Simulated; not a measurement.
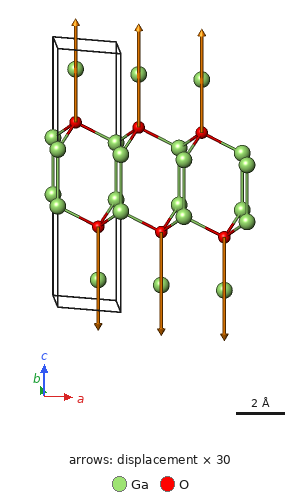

This is a relaxation of crystalline Ga2O (a generated structure, set up in P-3m1). The starting structure is drawn; orange arrows show the displacements (the part carried along by the change of the cell is left out), 30 times their true length.

Style: ball-and-stick. Shown: the cell of the calculation, repeated 3 × 1 × 1 with one cell outlined, from a free direction.

Case: relaxed at 25 GPa.

The calculation used DFT PBE, scalar-relativistic, plane waves, PAW.

Input
```yaml
crystal:
  lattice:
    - [2.9822843167, 0.0, 0.0]
    - [-1.4911421584, 2.5827339796, 0.0]
    - [0.0, 0.0, 11.1363582007]
  atoms:
    - { symbol: Ga, position: [0.0, 0.0, 0.3900899615] }
    - { symbol: Ga, position: [0.0, 0.0, 0.6099100385] }
    - { symbol: Ga, position: [0.6666666667, 0.3333333333, 0.1034589516] }
    - { symbol: Ga, position: [0.3333333333, 0.6666666667, 0.8965410484] }
    - { symbol: O, position: [0.6666666667, 0.3333333333, 0.3085546212] }
    - { symbol: O, position: [0.3333333333, 0.6666666667, 0.6914453788] }
basis:
  ecutwfc: 420
kpoints:
  mp_grid: { grid: [12, 12, 4] }
hamiltonian:
  xc: pbe
scf:
  occupations: { method: fermi_dirac, width: 0.15 }
output:
  forces: true
  stress: true
  eigenvalues: true
  write_density: true
  write_potential: true
  elf: true
  volumetric_format: npy
relax:
  adjacent_minimum: "off"
  f_tol: 0.001
  max_steps: 60
  cell: { stress_tol: 0.02, p_target: 25.0 }
```

Command:
```bash
dft run input.yaml --threads 2 --pin off --max-ram 6144MiB --backend cpu --events-out ev --progress --plain --runs-dir out
```

Q: Atoms of which element are displaced furthest, and by how much?

A: Oxygen: up to 0.15 Å, against 0.01 Å for gallium.

Q: What happened in the run?

A: The energy rises by 195 meV per atom in 7 accepted moves (10 points after the start). With the target pressure of 25 GPa, the enthalpy E + pV changes by −122 meV per atom. Largest force component: 0.00025 eV/Å at the start, under 0.0001 eV/Å at the end. Pressure: 7.99 GPa at the start and 25.00 GPa at the end. The line search rejected the trial step at point 5 of the run, counted from 0. The SCF was repeated twice at an unchanged geometry on a basis and grid sized afresh for the cell, which shifted the energy by 2.5 meV per atom at most. The largest moves relative to the cell, 0.15 Å, are those of O5 and O6. O5 goes along −c. By element the largest moves are O 0.15 Å, Ga 0.01 Å. The volume changes by −14.2 %, with a = b 2.982 → 2.818 Å (−5.5 %), c 11.136 → 10.696 Å (−4.0 %). Among the contacts that change: Ga3–O5 2.284 → 2.052 Å, Ga1–Ga2 2.448 → 2.334 Å, Ga1–O5 1.947 → 1.926 Å. Among the angles between lasting bonds that change: O6–Ga2–O6 100.0° → 94.1°, Ga2–O6–Ga2 100.0° → 94.1°, Ga2–O6–Ga4 117.8° → 122.3°. The space group stays P-3m1 (No. 164).

Limits of the set-up: without a dispersion correction the spacing of layers or molecules that only dispersion holds together is unreliable.

Time and hardware: the PBE cell relaxation behind this (6 atoms in its input) took 56 s on 2 threads of virtual AMD Turin (Zen 5), with a peak memory of 0.55 GiB. The host was shared, and the program was a development build.
